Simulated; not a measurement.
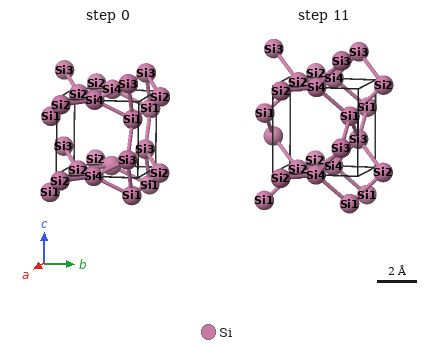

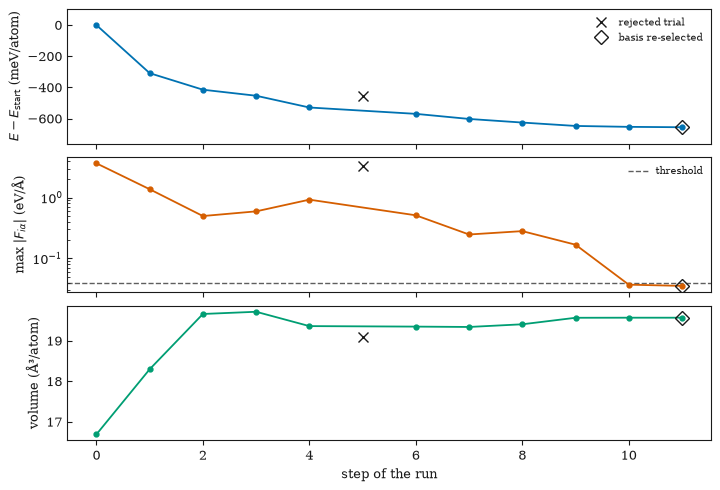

First and last geometry of a relaxation of crystalline Si (a generated structure, set up in P2) (coarse preliminary run), with the history of the run. A ball-and-stick model of the cell of the calculation, seen slightly off an axis.

Theory: DFT PBE, scalar-relativistic, plane waves, PAW. Settings: plane-wave cutoff 420 eV; k-point mesh 4 × 4 × 4; occupations gaussian; smearing width 0.1 eV; no spin polarisation; cell and atoms relaxed; force threshold 0.04 eV/Å; at most 70 steps.

### Read the history and describe the run.

It converged. After 9 accepted moves (11 points after the start) the energy has fallen by 655 meV per atom. Largest force component: 3.7 eV/Å at the start, 0.035 eV/Å at the end. Pressure: 28.83 GPa at the start and 0.07 GPa at the end. The line search rejected the trial step at point 5 of the run, counted from 0. The SCF was repeated once at an unchanged geometry on a basis and grid sized afresh for the cell, which shifted the energy by 2.5 meV per atom at most. The largest moves relative to the cell, 0.64 Å, are those of Si1 and Si3. Si3 goes along [3 −1 2]. The drawn cell changes as follows: a 3.841 → 3.751 Å (−2.3 %), b 4.373 → 4.558 Å (+4.2 %), c 3.979 → 4.579 Å (+15.1 %), β 92.7° → 90.0°; the volume changes by +17.2 %. Some distances before and after: Si1–Si3 2.204 → 3.657 Å, Si1–Si3 (another image) 3.372 → 2.363 Å, Si1–Si4 2.687 → 3.510 Å, Si1–Si2 2.815 → 3.579 Å. Near contacts open: Si1–Si3 (2.20 → 3.66 Å). Among the angles between lasting bonds that change: Si1–Si4–Si3 59.6° → 99.0°, Si1–Si2–Si4 74.4° → 94.8°, Si1–Si2–Si4 151.3° → 134.8°. The space group (tolerance 0.01 Å) goes from P2 (No. 3) to P222_1 (No. 17). Cost: 42 s on 1 thread of Arm Neoverse V1, with other jobs on the host, peak memory 0.34 GiB.

```
step  E − E(0), meV/atom  largest force component, eV/Å  pressure, GPa  volume, Å³/atom                      note
   0                0.00                         3.6507          28.83           16.691                          
   1             -308.31                         1.3689          12.13           18.298                          
   2             -414.37                         0.4963           3.45           19.662                          
   3             -453.13                         0.5926          -1.10           19.717                          
   4             -528.52                         0.9227          -1.66           19.363                          
   5             -452.73                         3.2937           3.34           19.101                  rejected
   6             -569.28                         0.5104          -0.99           19.351                          
   7             -601.94                         0.2468          -0.31           19.342                          
   8             -625.04                         0.2804           0.11           19.408                          
   9             -646.79                         0.1678          -0.04           19.569                          
  10             -652.64                         0.0369          -0.06           19.570                          
  11             -655.12                         0.0353           0.07           19.570  same geometry, new basis
```

Limits of the set-up: the k-point mesh may be coarse for a cell with partly filled bands.
